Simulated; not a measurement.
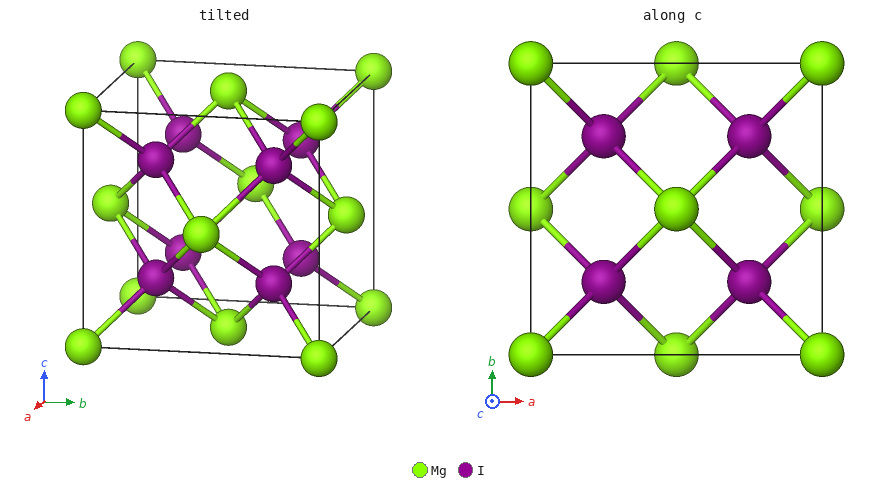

This ball-and-stick model is shown slightly off an axis and along the c axis. The conventional unit cell is drawn as a box.

MgI₂, fluorite (CaF₂ type), space group Fm-3m (No. 225), a = 7.659 Å, b = 7.659 Å, c = 7.659 Å, α = 90.00°, β = 90.00°, γ = 90.00°. It goes back to a structure type filled with these elements by a generator (whether the compound takes this form wasn't checked). The cell was then strained or its atoms displaced on purpose. The program was used for an electronic-structure calculation on it.

This one geometry was computed with an electronic-structure code (DFT, plane waves, PAW) at three levels of theory: PBE, r2SCAN and HSE06. It was relaxed with r2SCAN and then strained.

How does the band gap change with the level of theory?

PBE: a gap of 0.50 eV, indirect; r2SCAN: a gap of 1.22 eV, indirect; HSE06: a gap of 1.30 eV, indirect.

Collect the results in a table.

| level | cutoff (eV) | k-mesh of the run's cell | gap (eV) | pressure (GPa) |
| --- | --- | --- | --- | --- |
| PBE | 420 | 6×6×6 | 0.50 | -1.3 |
| r2SCAN | 500 | 6×6×6 | 1.22 | -1.6 |
| HSE06 | 420 | 4×4×4 | 1.30 | -1.9 |

Gaps are taken on the k-mesh, the band path or extra points of each run.

Wall time of the runs with 3 atoms in the input: PBE single point, 5 s; r2SCAN single point, 9.2 s; HSE06 single point, 2.9 min. They ran on 4 threads (processor not recorded). Launch command: `dft run input.yaml --threads 4 --pin off --max-ram 3686MiB --backend cpu --events-out ev --progress --plain --runs-dir out`. This isn't a like-for-like benchmark. The program was a development build.
